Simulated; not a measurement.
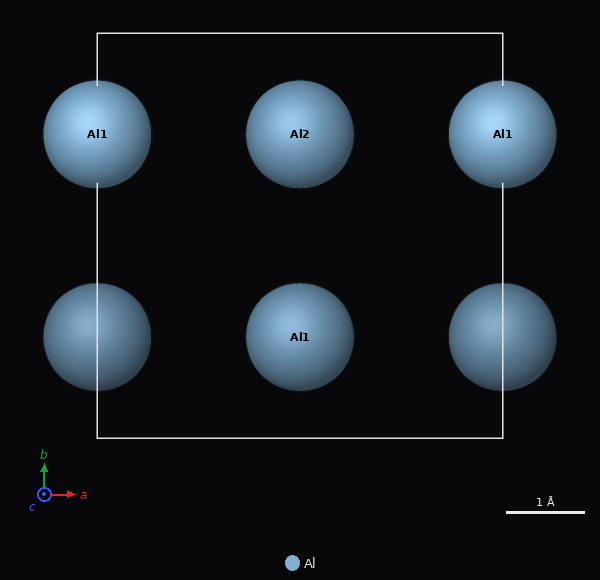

*The structure as given in the input (spheres-only view of the cell 2 times as large as that of the calculation, set on its symmetry axes, along the c axis; atoms are numbered from 1 in the order of the input).*

**Geometry relaxation, with input and output: Al**

Al (2 atoms in the cell), computed with DFT, PBE, all-electron LAPW, scalar-relativistic, no spin polarisation.

It belongs to a series of runs on one base structure; here: beta_tin relaxed under pressure, LAPW. Figures and captions count atoms from 1; the log counts them from 0 in places.

The input:
```yaml
crystal:
  lattice:
    - [-2.6109379516, 2.6109379516, 1.3544491906]
    - [2.6109379516, -2.6109379516, 1.3544491906]
    - [2.6109379516, 2.6109379516, -1.3544491906]
  atoms:
    - { symbol: Al, position: [-0.375, -0.125, -0.25] }
    - { symbol: Al, position: [0.375, 0.125, 0.25] }
kpoints:
  mp_grid: { grid: [16, 16, 16] }
scf:
  occupations: { method: fermi_dirac, width: 0.05 }
hamiltonian:
  xc: pbe
  pseudopotentials: { kind: all_electron, lapw: { basis_error: 0.0005 } }
output:
  forces: true
  stress: true
  eigenvalues: true
relax:
  f_tol: 0.005
  max_steps: 12
  cell: { p_target: 2.6, stress_tol: 0.03 }
```

Run as:
```bash
dft run input.yaml --threads 1 --pin off --max-ram 3584MiB --backend cpu --events-out ev --progress --plain --runs-dir out
```

The program's output:
```
The last accepted step is kept in [file] (removed where the run ends without a failure and the disk answers)
LAPW: plane waves up to 7.104 Å⁻¹, error target 5.0e-4 eV per atom; small_component_spin mean_spin; Al in spheres of 1.308 Å, 11 of its electrons in bands, Dirac shells [] (how accurate: hamiltonian.pseudopotentials.lapw.basis_error, Limitations)
Engine: dft, aarch64-unknown-linux-gnu
Pseudopotentials: kind: all_electron
Pseudopotential: Al, LAPW, valence charge 11, lapw/all_electron/scalar/gaussian/Al, Koelling and Harmon's equation, gaussian nucleus
Functional definition: PBE
  parameter kappa = 0.804
  parameter beta = 0.06672455060314922
  exchange = pbe_x(kappa = kappa, mu = beta*pi^2/3)
  correlation = pbe_c(beta = beta)
Crystal: 2 atoms, lattice volume = 36.933 Å³
Basis set: ecut = 192.28398624504905 eV, 227 PW (Γ), FFT grids on a1+a2, a2, a3, exchange–correlation at level 2
Bands: 15, of which v1, the nominal top of the filled ones, is band 11 counted from 1 (10 counted from 0)
Symmetry: 16 space group operations
Space group: I41/amd (ITA 141), of the structure as read, at distance tolerance 3.3e-5 Å
k-points: 349 of 4096
Non-local potential: Al, projectors of the file, none
Initial density: superposition of atomic densities (chi_scale 0.1, normalization cell)
Initial wavefunctions: plane waves of lowest kinetic energy (no species holds an atomic orbital)
Functional: x = pbe(κ = 0.804, μ = 0.2195149727645171), c = pbe(β = 0.06672455060314922)
iter 1 solved again at ethr=1.30e-4 eV; its pass at ethr=1.00e-1 eV (dr2=2.85e-2 eV) is discarded
SCF iter   1: F=—  HF=-13214.503857 eV  |F-HF|=—  |Δ(HF+E_count)|=         —  Δρ=1.11e-2  dr2=2.88e-2  ethr=1.30e-4  ⟨swp⟩=3.1  Hψ=38721  notcnv=0
preconditioner: auto → none  [metal: Δε(μ)=0.005 eV  Ē_g=8.360 eV  σ=0.050 eV  W_gap=0.02  n_scr=8 (ndim 8)  ℏωp=15.0 eV  f_vac=0.000  D(μ)=1.05/eV (n_scr^D=4)  sad-step TF]
SCF iter   2: F=—  HF=-13214.486720 eV  |F-HF|=—  |Δ(HF+E_count)|=   1.71e-2  Δρ=6.87e-3  dr2=1.20e-2  ethr=1.30e-4  ⟨swp⟩=2.0  Hψ=14334  notcnv=0
iter 3 solved again at ethr=1.07e-6 eV; its pass at ethr=5.45e-5 eV (dr2=2.35e-4 eV) is discarded
SCF iter   3: F=—  HF=-13214.482462 eV  |F-HF|=—  |Δ(HF+E_count)|=   4.26e-3  Δρ=9.30e-4  dr2=2.33e-4  ethr=1.07e-6  ⟨swp⟩=2.1  Hψ=25648  notcnv=0
SCF iter   4: F=—  HF=-13214.482562 eV  |F-HF|=—  |Δ(HF+E_count)|=         —  Δρ=1.48e-4  dr2=5.40e-6  ethr=1.06e-6  ⟨swp⟩=2.0  Hψ=13982  notcnv=0
the basis was enlarged: its passes take 226.5 KiB over the memory plan, 1 of 1 planned eigensolver slots
SCF iter   5: F=-13214.482562 eV  HF=-13214.482562 eV  |F-HF|=3.67e-8  |Δ(HF+E_count)|=   5.07e-7  Δρ=1.01e-5  dr2=2.08e-8  ethr=2.46e-8  ⟨swp⟩=2.8  Hψ=14707  notcnv=0
SCF 1 converged in 5 iterations: F = -13214.482562 eV  dr2 = 2.08e-8
relax step   1: F+E_penalty+E_count = -13214.48256235 eV  Δ(F+E_penalty+E_count) = +0.000e0 eV  max|allowed force component| = 2.168e-19 eV/Å  Δτ_max = 0.0000 Å  P = +2.583 GPa  Ω = 36.933 Å³  (5 SCF iters, accepted)
Initial density: handed on by an earlier stage of this run
Initial wavefunctions: those handed on with the density
iter 1 solved again at ethr=9.58e-11 eV; its pass at ethr=1.00e-1 eV (dr2=2.11e-8 eV) is discarded
SCF iter   1: F=—  HF=-13214.482562 eV  |F-HF|=—  |Δ(HF+E_count)|=         —  Δρ=1.00e-5  dr2=2.12e-8  ethr=9.58e-11  ⟨swp⟩=5.0  Hψ=27460  notcnv=0
preconditioner: auto → none  [metal: Δε(μ)=0.002 eV  Ē_g=8.355 eV  σ=0.050 eV  W_gap=0.01  n_scr=8 (ndim 8)  ℏωp=15.0 eV  f_vac=0.000  D(μ)=1.04/eV (n_scr^D=4)]
SCF iter   2: F=-13214.482562 eV  HF=-13214.482562 eV  |F-HF|=1.32e-8  |Δ(HF+E_count)|=   3.24e-8  Δρ=5.24e-6  dr2=5.74e-9  ethr=9.58e-11  ⟨swp⟩=2.0  Hψ=13982  notcnv=0
SCF 2 converged in 2 iterations: F = -13214.482562 eV  dr2 = 5.74e-9
relax step   2: F+E_penalty+E_count = -13214.48256236 eV  Δ(F+E_penalty+E_count) = -9.639e-9 eV  max|allowed force component| = 2.168e-19 eV/Å  Δτ_max = 0.0000 Å  P = +2.583 GPa  Ω = 36.933 Å³  stress off target by 2.76e-2 GPa  SCF on the basis re-selected at this cell (its energy is not comparable with the rows above)  (2 SCF iters)
basis re-selected at this cell: Δ(F+E_penalty+E_count) = -9.639e-9 eV, ΔP = +0.000 GPa vs the last step (what re-selecting the basis moved, after the strain that the cell walked since its last selection, with what the two solves' SCF thresholds leave and, on support functions, any second-order correction that the steps lacked; it is no measure of the basis error at this ecutwfc). This SCF's stress stands 2.76e-2 GPa from its target on what of the cell is left free (relax.cell.stress_tol is 3.00e-2 GPa) and its largest allowed force component is 2.17e-19 eV/Å (relax.f_tol is 5.00e-3 eV/Å): within both
SCF converged after 2 iterations
Free energy (F): -13214.482562 eV
Harris-Foulkes:  -13214.482562 eV  (|F-HF|=1.32e-8)
Internal energy: -13214.474125 eV  (E = F + TS)
E sigma→0 (E₀):  -13214.478344 eV
Entropy (-TS):   -0.008437 eV (-4.219 meV/atom)
Fermi energy:    8.202502 eV
--- Per-component energies (eV) ---
  E_band       = -1031.833948
  E_kinetic    = 13243.390091
  E_xc         = -1013.327154
  E_electrostatic = -25444.537062  (all electrons and nuclei)
  E_smearing   = -0.008437  (= −TS)
  E_closure    = 0.000000  (closes the sum)
  E_atoms      = -13207.565847  (free atoms, spherical and without spin; not in F)
  Σ components = -13214.482562   (vs F -13214.482562, Δ=0.00e0)
  Basis errors (estimates in eV, not in F): energy 1.9e-4 per atom: plane waves 1.7e-4 (9.5e-5 summed), levels above the bands 8.0e-42, relativity 3.2e-9, radial functions 2.1e-5, core shells 2.0e-14; eigenvalues (radial functions only) 8.0e-7; not estimated: angular momenta, meshes, grids; target (lapw.basis_error) 5.0e-4; muffin-tin radii Al 1.308 Å
--- Forces (eV/Å), atoms counted from 1 ---
  atom   1  Al    -0.00000000     0.00000000     0.00000000
  atom   2  Al     0.00000000     0.00000000     0.00000000
  max |Σ_I F_I| component: 3.25e-19 eV/Å
--- Stress (GPa, compression-positive) ---
        2.588106       0.000000       0.000000
        0.000000       2.588106      -0.000000
        0.000000      -0.000000       2.572365
  P = ⅓ Tr σ = 2.5829 GPa (25.829 kbar)
--- Band table (eV; the first three rows and the last of 349) ---
  k-point 0: bands = ["-94.9893", "-94.9848", "-56.4628", "-56.4628", "-56.4422", "-56.4422", "-56.4362", "-56.4359", "-1.9502", "7.7753", "7.7753", "8.5438", "10.3175", "16.6691", "18.2610"]
  k-point 1: bands = ["-94.9893", "-94.9849", "-56.4626", "-56.4626", "-56.4425", "-56.4424", "-56.4361", "-56.4359", "-1.9080", "7.0460", "7.8132", "9.0111", "10.6878", "16.0744", "17.5611"]
  k-point 2: bands = ["-94.9892", "-94.9850", "-56.4621", "-56.4620", "-56.4433", "-56.4430", "-56.4359", "-56.4358", "-1.7817", "5.9981", "7.9269", "9.3899", "11.6800", "15.1036", "16.6740"]
  k-point 348: bands = ["-94.9871", "-94.9871", "-56.4650", "-56.4650", "-56.4403", "-56.4403", "-56.4361", "-56.4361", "2.9514", "2.9514", "3.7834", "3.7834", "16.7134", "16.7134", "22.3173"]
--- Relaxed structure (1 steps of the walk, 1 accepted, 1 SCFs on fresh bases) ---
  F+E_penalty+E_count = -13214.48256236 eV   max|allowed force component| = 2.168e-19 eV/Å   (the final SCF, on the basis selected at the relaxed cell)
  cell:  # Å, volume = 36.9331 Å³
    - [-2.6109379516, 2.6109379516, 1.3544491906]
    - [2.6109379516, -2.6109379516, 1.3544491906]
    - [2.6109379516, 2.6109379516, -1.3544491906]
  atoms:
    - { symbol: Al, position: [-0.375, -0.12500000000000003, -0.25] }
    - { symbol: Al, position: [0.375, 0.12500000000000003, 0.25] }
```

Trajectory as extended XYZ (Å, eV, eV/Å), 2 frames, from step=1 to step=2:
```
2
Lattice="-2.6109 2.6109 1.3544 2.6109 -2.6109 1.3544 2.6109 2.6109 -1.3544" Properties=species:S:1:pos:R:3:forces:R:3 step=1 energy=-13214.48256 pressure_GPa=2.58
Al    0.0000   -1.3055   -0.3386    0.0000   0.0000   0.0000
Al    0.0000    1.3055    0.3386    0.0000   0.0000   0.0000
2
Lattice="-2.6109 2.6109 1.3544 2.6109 -2.6109 1.3544 2.6109 2.6109 -1.3544" Properties=species:S:1:pos:R:3:forces:R:3 step=2 energy=-13214.48256 pressure_GPa=2.58
Al    0.0000   -1.3055   -0.3386    0.0000   0.0000   0.0000
Al    0.0000    1.3055    0.3386    0.0000   0.0000   0.0000
```

Results in brief:

```tsv
quantity	value
outcome	converged
space group (tolerance 0.01 Å)	I4₁/amd (141)
electrons in bands	22
free energy	−13214.4826 eV
Fermi energy	8.203 eV
pressure	2.58 GPa
final volume	36.93 Å³
largest force (length of the vector) at the end	under 0.001 eV/Å
final cell	a = 3.933 Å, b = 3.933 Å, c = 3.933 Å, α = 96.81°, β = 96.81°, γ = 139.71°
hardware	1 thread of Arm Neoverse V1, 24 GiB of memory available, shared host
wall time	44 s
peak memory	0.53 GiB
```
